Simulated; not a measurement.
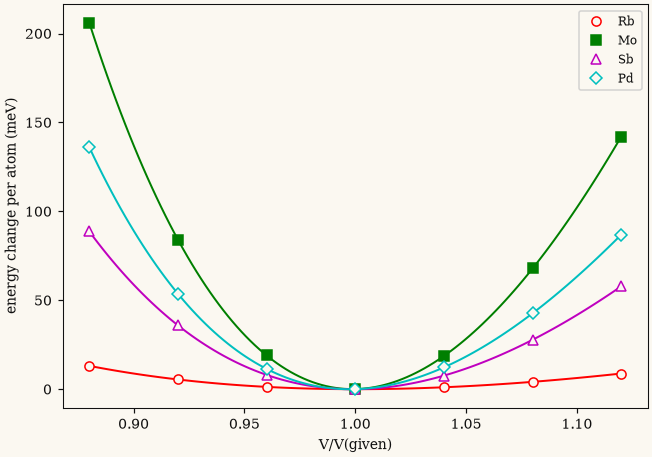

The plot gives the computed energy change per atom against V/V(given), with one curve for each element, for Mo, Pd, Rb and Sb (all in space group P6_3/mmc (No. 194)).

Method: plane-wave DFT, scalar-relativistic PAW made under PBE with cores redone for the functional, no dispersion; the given relaxed cell is scaled uniformly, energy at zero smearing counts from the unscaled cell, pressure at the given Fermi-Dirac smearing is positive in compression. Level: revPBE, no spin polarisation.

wave cutoff 420 eV; smearing width 0.1 eV.

Settings that differ: Rb: k mesh 8×8×2; Mo: k mesh 15×15×4; Sb: k mesh 14×14×4; Pd: k mesh 15×15×4; V(given) differs: Rb 99.49 Å³/atom, Mo 16.25 Å³/atom, Sb 27.88 Å³/atom, Pd 15.71 Å³/atom.

Question: Order the curves by fitted bulk modulus, smallest first.

Answer: Rb 2, Sb 56, Pd 152, Mo 232 GPa.

The computed values:

Rb:
```csv
V/V(given),energy change per atom (meV)
0.88,13.11
0.92,5.46
0.96,1.29
1.00,0.00
1.04,1.08
1.08,4.13
1.12,8.81
```

Mo:
```csv
V/V(given),energy change per atom (meV)
0.88,206
0.92,84
0.96,19
1.00,0
1.04,19
1.08,68
1.12,142
```

Sb:
```csv
V/V(given),energy change per atom (meV)
0.88,88.70
0.92,35.86
0.96,8.04
1.00,0.00
1.04,7.63
1.08,27.76
1.12,57.88
```

Pd:
```csv
V/V(given),energy change per atom (meV)
0.88,136
0.92,54
0.96,11
1.00,0
1.04,12
1.08,43
1.12,87
```

Cost: 28 timed runs behind this (revPBE equation of state; inputs of 4 atoms) needed 3.2 to 9.4 s of wall time each (median 4.8 s), on 2 threads (processor not recorded). The program was a development build.
